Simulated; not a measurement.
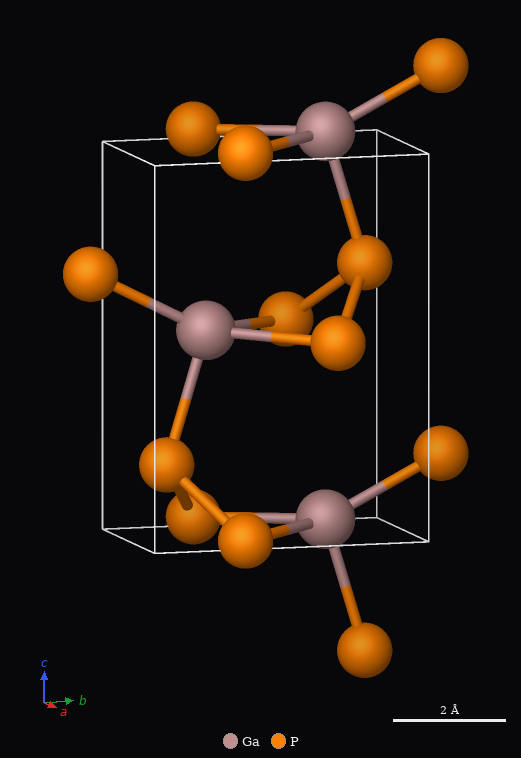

Ball-and-stick representation of a periodic structure, projected slightly off an axis. Atoms at the boundary of the conventional unit cell (the box) are drawn once for each face, edge or corner they touch. Some neighbours outside the box are added. Cell: a = 3.25 Å, b = 5.16 Å, c = 7.05 Å, α = 90.00°, β = 90.00°, γ = 90.00°.

It goes back to a structure type filled with these elements by a generator (whether the compound takes this form wasn't checked). Earlier steps of the study, as a rule a relaxation of our own, may have changed the cell and positions, so they can lie some per cent off the listed ones. It was the input of a calculation with the program.

Question: In words:

Answer: The structure is one of GaP₂. Space group: Pmc2_1 (No. 26). Lattice: primitive orthorhombic. Atoms per cell: 6 (2 Ga, 4 P). Around each Ga lie four P at about 2.4 to 2.6 Å. Each P atom is coordinated by two Ga and two P (about 2.4 to 2.6 Å to Ga, 2.3 Å to P). The bonds build a three-dimensional framework.

Run with DFT PBE, scalar-relativistic, plane waves, PAW and these settings: plane waves to 420 eV, a 12×8×6 mesh of k-points, Gaussian smearing of 0.1 eV, no spin polarisation.

Question: What does the calculation say: metal or gapped?

Answer: No gap: in this calculation bands cross the Fermi level.

Question: Give the Bader charge of each element.

Answer: Ga +0.61 e; P -0.33 to -0.28 e.

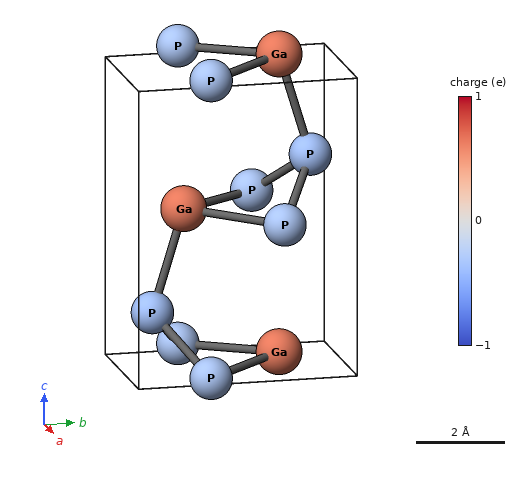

The atoms coloured by those charges. The run's cell of 6 atoms is drawn.

Question: Can this geometry be taken as optimised?

Answer: Yes. The largest force is 0.01 eV/Å. The pressure is 0.0 GPa, close to zero.

Cost: the PBE single point behind this (6 atoms in its input) took 7.1 min of wall time on one thread of Intel Xeon at 2.5 GHz (Skylake/Cascade Lake), with a peak memory of 0.92 GiB. Launch command: `dft run input.yaml --threads 1 --pin off --max-ram 2560MiB --backend cpu --events-out ev --progress --plain --runs-dir out`. The host was shared, and the program was a development build.
